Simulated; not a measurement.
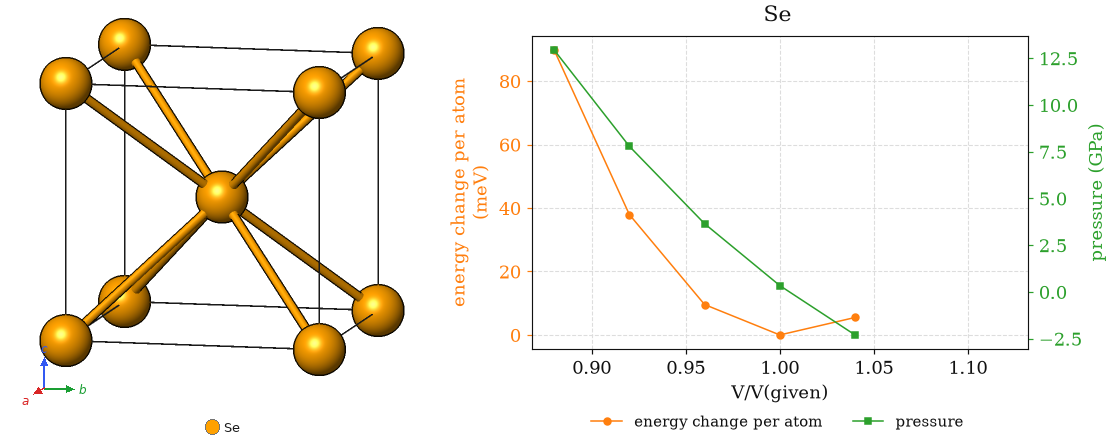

The plot gives the computed energy change per atom and pressure against V/V(given) for Se, space group Im-3m (No. 229). The conventional cell is drawn beside the plot.

Cell as given: a = 2.978 Å, b = 2.978 Å, c = 2.978 Å, α = 109.47°, β = 109.47°, γ = 109.47°; 1 atom.

Computed with an electronic-structure code: plane-wave DFT, scalar-relativistic PAW made under PBE with cores redone for the functional, no dispersion; the given relaxed cell is scaled uniformly, energy at zero smearing counts from the unscaled cell, pressure at the given Fermi-Dirac smearing is positive in compression. Level: PBE, no spin polarisation.

wave cutoff 420 eV; smearing width 0.1 eV; k mesh 14×14×14.

V(given) is 20.34 Å³/atom.

The points at V/V(given) 1.08 and 1.12 are left out of the plot. What values does the calculation give there?

```csv
V/V(given),energy change per atom (meV),pressure (GPa)
1.08,23.11,-4.41
1.12,50.34,-6.09
```

Time and hardware: 7 timed runs behind this (PBE equation of state) took 2.2 to 2.9 s of wall time each (median 2.5 s), on one thread (processor not recorded). The program was a development build.
